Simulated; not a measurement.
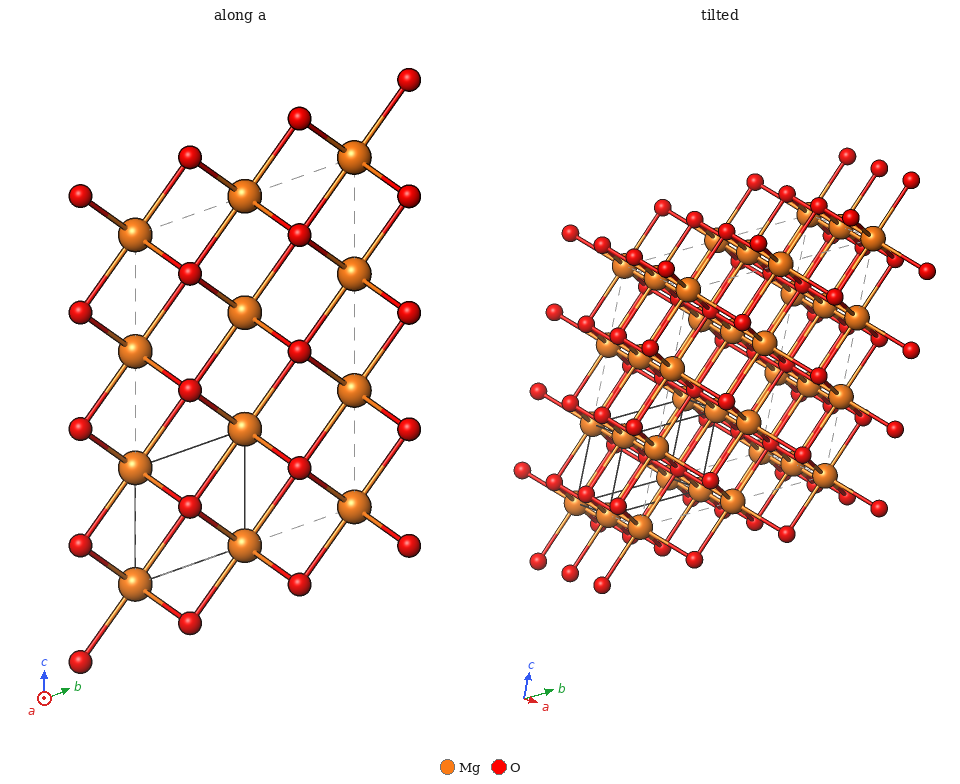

The figure gives a ball-and-stick picture of the atoms, viewed along the a axis and slightly off an axis. The structure is repeated 2×2×3 times; solid lines mark one simulation cell. A few atoms beyond the faces are included.

Input used:
```yaml
crystal:
  lattice:
    - [0.0039941181, 2.1021674168, 2.1021674168]
    - [2.1021674168, 0.0039941181, 2.1021674168]
    - [2.1061615349, 2.1061615349, 0.0]
  atoms:
    - { symbol: Mg, position: [0.0, 0.0, 0.0] }
    - { symbol: O, position: [0.5, 0.5, 0.5] }
kpoints:
  mp_grid: { grid: [10, 10, 10] }
  band_path:
    path:
      - [0.0, 0.0, 0.0]
      - [0.5, 0.0, 0.5]
      - [0.625, 0.25, 0.625]
      - [0.375, 0.375, 0.75]
      - [0.5, 0.5, 0.5]
      - [0.5, 0.25, 0.75]
    npoints: 1
hamiltonian:
  xc: r2scan
scf:
  occupations: { method: fixed }
  n_extra_bands: 4
output:
  forces: true
  stress: true
  eigenvalues: true
```
Run as:
```sh
dft run input.yaml --threads 4 --pin off --max-ram 3686MiB --backend cpu --events-out ev --progress --plain --runs-dir out
```

Setup: DFT, r2SCAN, plane waves, PAW; plane-wave cutoff 500 eV, k-point mesh 10×10×10, no spin polarisation.

What does the calculation say: metal or gapped?

Answer. An insulator at this level, with a gap of 5.67 eV, direct.

State the hydrostatic pressure.

Answer. The computed pressure is 0.0 GPa, close to zero. The stress isn't hydrostatic: its largest component is 0.6 GPa in size.

Origin of the cell: a structure type filled with these elements by a generator (whether the compound takes this form wasn't checked). The cell was then strained or its atoms displaced on purpose. A calculation with the program used it as input.

Time and hardware: the r2SCAN single point behind this (2 atoms in its input) took 2.3 s on 4 threads (processor not recorded). The program was a development build.
